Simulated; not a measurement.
Consider Y.

The calculation's input:

```
crystal:
  lattice:
    - [3.4107403194, 0.0, 0.0]
    - [0.0, 3.4107403194, 0.0]
    - [0.0, 0.0, 3.4107403194]
  atoms:
    - { symbol: "Y", position: [0.0, 0.0, 0.0] }
hamiltonian:
  xc: rpbe
  pseudopotentials:
    kind: paw
    paw:
      "Y": "pseudopotentials/Y.paw"
basis:
  ecutwfc: 420
  fft_grid_basis: typed
kpoints:
  mp_grid: { grid: [11, 11, 11], shift: [0, 0, 0] }
magnetization:
  spin_polarized: false
scf:
  occupations: { method: fermi_dirac, width: 0.1 }
  lower_state_search: "off"
output:
  stress: true
  write_density: true
  write_potential: true
  elf: true
  volumetric_format: npy
```

Command:

```sh
dft run input.yaml --threads 2 --pin off --max-ram 5120MiB --backend cpu --events-out ev --progress --plain --runs-dir out
```

Below, planes, directions and counts refer to the conventional cell (a = 3.41 Å, b = 3.41 Å, c = 3.41 Å, α = 90.00°, β = 90.00°, γ = 90.00°).

Space group Pm-3m; set up as Y, simple cubic; a generated structure, not necessarily the stable one; changed on purpose from its base cell (volume × 1.08); computed without spin polarisation.

Computed with an electronic-structure code, DFT, RPBE, plane waves (420 eV) with PAW, scalar-relativistic.

What can the converged valence pseudo-density and electron localisation function tell about the bonding?

Y–Y (3.41 Å): the density is about 0.1 e/Å³ at the midpoint; the ELF is about 0.20 at the midpoint (no localised pair shows between them).

Metal or insulator at this level of theory?

It has no gap at the Fermi level in this calculation.

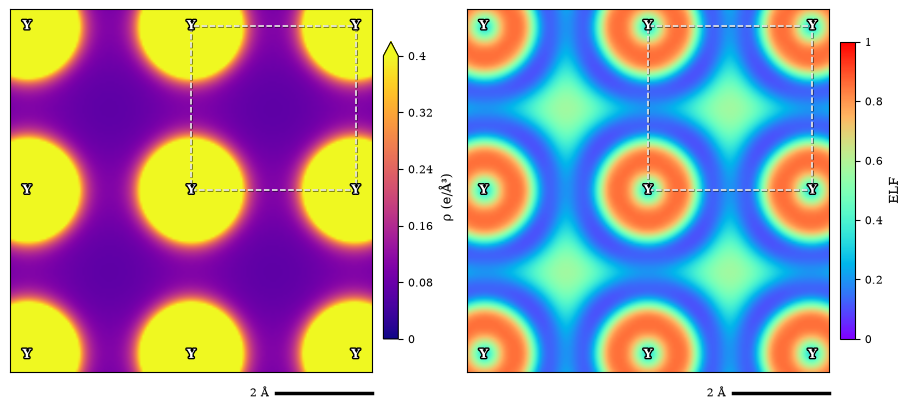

Computed valence pseudo-density and electron localisation function on the (001) plane of the conventional cell, in this order. 

Run time: the RPBE equation of state behind this needed 0.97 s of wall time on 2 threads of Intel Xeon Platinum 8375C (Ice Lake). The host was shared, so the time is rough. The program was a development build.
